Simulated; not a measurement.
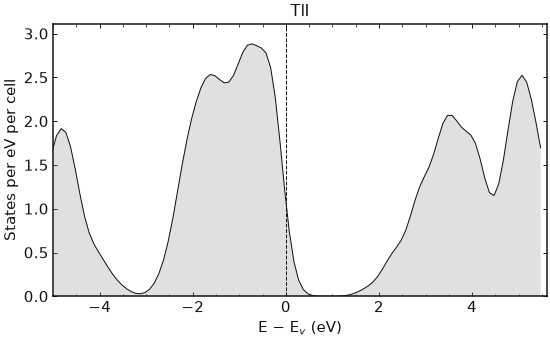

Density of states. Energies are counted from the top of the valence band. The DOS curve is built from the levels of the k mesh with Gaussians 0.55 eV wide, which also blur the band edges; ripples of that width can come from the mesh.

System: CsCl-type TlI, space group Pm-3m, 2 atoms in the cell, relaxed with r2SCAN.

Space group Pm-3m (No. 221). a = 4.244 Å, b = 4.244 Å, c = 4.244 Å, α = 90.00°, β = 90.00°, γ = 90.00°
```tsv
atom	site	symmetry	x	y	z
Tl	1a	m-3m	0.0000	0.0000	0.0000
I	1b	m-3m	0.5000	0.5000	0.5000
```

PBE, built-in PAW set, no spin polarisation, no spin-orbit coupling, 6×6×6 k mesh, 420 eV cutoff, Fermi-Dirac smearing of 0.02 eV.

Question: Is there a gap at the Fermi level, and how wide?

Answer: There is a gap; over the k points computed it is 1.73 eV (indirect; the smallest direct gap on the k mesh is 2.04 eV).

Spin-orbit coupling is left out, which matters for Tl and I.

Cost: the PBE band structure behind this (2 atoms in its input) took 8.7 s of wall time on 2 threads of Intel Xeon at 2.5 GHz (Skylake/Cascade Lake), with a peak memory of 0.36 GiB. The host was shared, and the program was a development build.
